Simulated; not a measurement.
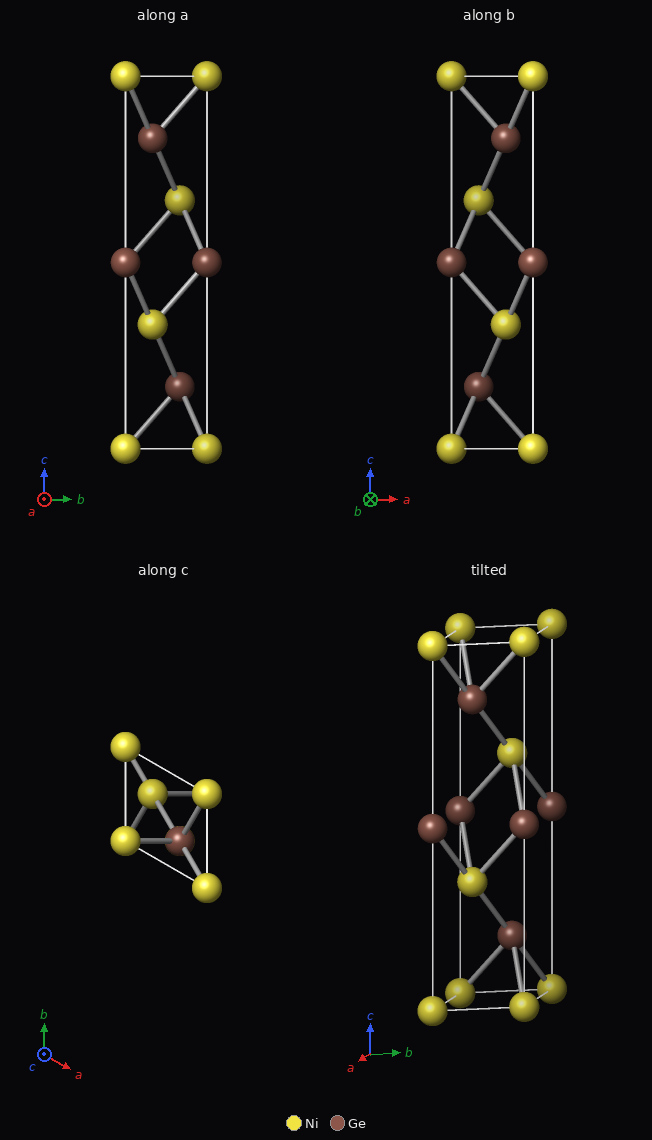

Figure: ball-and-stick view along the a axis, along the b axis, along the c axis and slightly off an axis. The frame is the conventional unit cell; atoms at its boundary are shown with their periodic copies.

Lattice parameters: a = 2.863 Å, b = 2.863 Å, c = 11.336 Å, α = 90.00°, β = 90.00°, γ = 120.00°. Put a along x and b in the xy plane.

Set out the cell and atoms as a POSCAR file.

```
Ni Ge
1.0
     2.863    0.000    0.000
    -1.431    2.479    0.000
     0.000    0.000   11.336
Ni Ge
3 3
Direct
  0.0000 0.0000 0.0000
  0.6667 0.3333 0.3333
  0.3333 0.6667 0.6667
  0.3333 0.6667 0.1667
  0.0000 0.0000 0.5000
  0.6667 0.3333 0.8333
```

The structure was taken from a structure type filled with these elements by a generator (whether the compound takes this form wasn't checked). Cell shown after relaxation with DFT PBE, scalar-relativistic, plane waves, PAW.

Timing: the PBE cell relaxation behind this (2 atoms in its input) took 2.7 min on one thread of Intel Xeon at 2.7 GHz, with a peak memory of 0.6 GiB. The host was shared, and the program was a development build.
